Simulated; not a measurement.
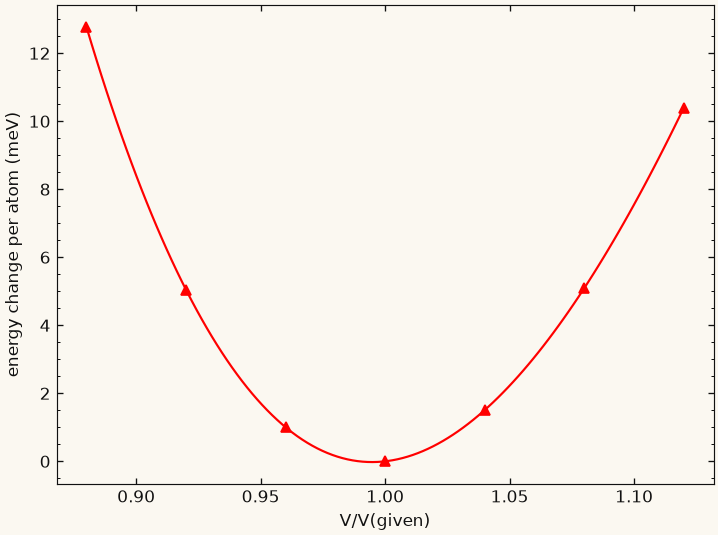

The picture above shows the energy change per atom against V/V(given) for Rb, space group P6_3/mmc (No. 194).

The given structure:
```xyz
4
Lattice="4.9757 0.0000 0.0000 -2.4878 4.3091 0.0000 0.0000 0.0000 16.2505" Properties=species:S:1:pos:R:3 pbc="T T T"
Rb    0.0000    0.0000    0.0000
Rb    0.0000    0.0000    8.1253
Rb    0.0000    2.8727    4.0626
Rb    2.4878    1.4364   12.1879
```

Calculation: plane-wave DFT, scalar-relativistic PAW made under PBE with cores redone for the functional, no dispersion; the given relaxed cell is scaled uniformly, energy at zero smearing counts from the unscaled cell, pressure at the given Fermi-Dirac smearing is positive in compression. Level: PBEsol, no spin polarisation.

wave cutoff 420 eV; smearing width 0.1 eV; k mesh 8×8×3.

V(given) is 87.10 Å³/atom.

From this curve and the settings, what does the calculation give for the pressure at the same points?

The pressure falls from 0.46 GPa at V/V(given) 0.88 to −0.27 GPa at 1.12, and changes sign near 1.00.

```
V/V(given)  pressure (GPa)
      0.88            0.46
      0.92            0.27
      0.96            0.12
      1.00           -0.01
      1.04           -0.11
      1.08           -0.20
      1.12           -0.27
```

Run times: 7 timed runs behind this (PBEsol equation of state; inputs of 4 atoms) took 1.9 to 2.9 s of wall time each (median 2 s), on 2 threads of Intel Xeon 6975P-C (Granite Rapids). The hosts were shared, and the program was a development build.
